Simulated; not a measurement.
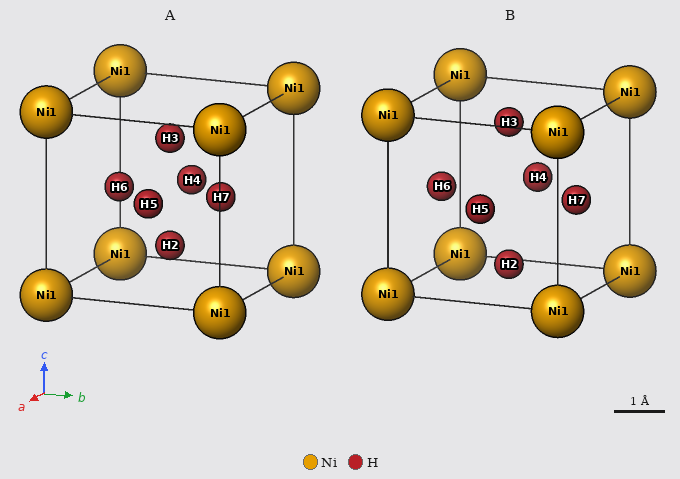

Two geometries of crystalline NiH₆ (a generated structure, set up in Pm-3m) (coarse preliminary run), drawn at one scale. One is the start of a relaxation, the other its converged end. The picture is a ball-and-stick view of the cell of the calculation, seen slightly off an axis.

Theory: DFT PBE, scalar-relativistic, plane waves, PAW. Set-up: plane-wave cutoff 420 eV; k-point mesh 4 × 4 × 4; occupations gaussian; smearing width 0.1 eV; collinear spin; cell and atoms relaxed; force threshold 0.04 eV/Å; at most 70 steps.

**Which geometry has the lower energy?**

Structure B is the relaxed one. The energy falls by 4.288 eV per cell of the calculation in 8 accepted moves (10 points after the start). Largest force component: 0.53 eV/Å at the start, 0.032 eV/Å at the end. The pressure goes from −18.66 to 0.22 GPa. The line search rejected the trial step at point 8 of the run, counted from 0. The SCF was repeated once at an unchanged geometry on a basis and grid sized afresh for the cell, which shifted the energy by 5.6 meV per cell of the calculation at most. The largest moves relative to the cell, 0.39 Å, are those of H2, H3, H4, H5, H6 and H7. H2 goes along −c. Ni stays in place. The volume changes by −6.3 %, with a = b = c 3.806 → 3.724 Å (−2.2 %). Some distances before and after: H2–H3 1.576 → 0.765 Å. New near contacts form: H2–H3 (1.58 → 0.77 Å), H4–H5 (1.58 → 0.77 Å), H6–H7 (1.58 → 0.77 Å). The space group stays Pm-3m (No. 221). The program noted that the starting moments weren't kept. The run may lie on a higher electronic state than the lowest, so the end point isn't shown to be the ground-state structure. The run took 27 s on 1 thread of Arm Neoverse V1, with other jobs on the host, peak memory 0.29 GiB.

Limits of the set-up: the k-point mesh may be coarse for a cell with partly filled bands.
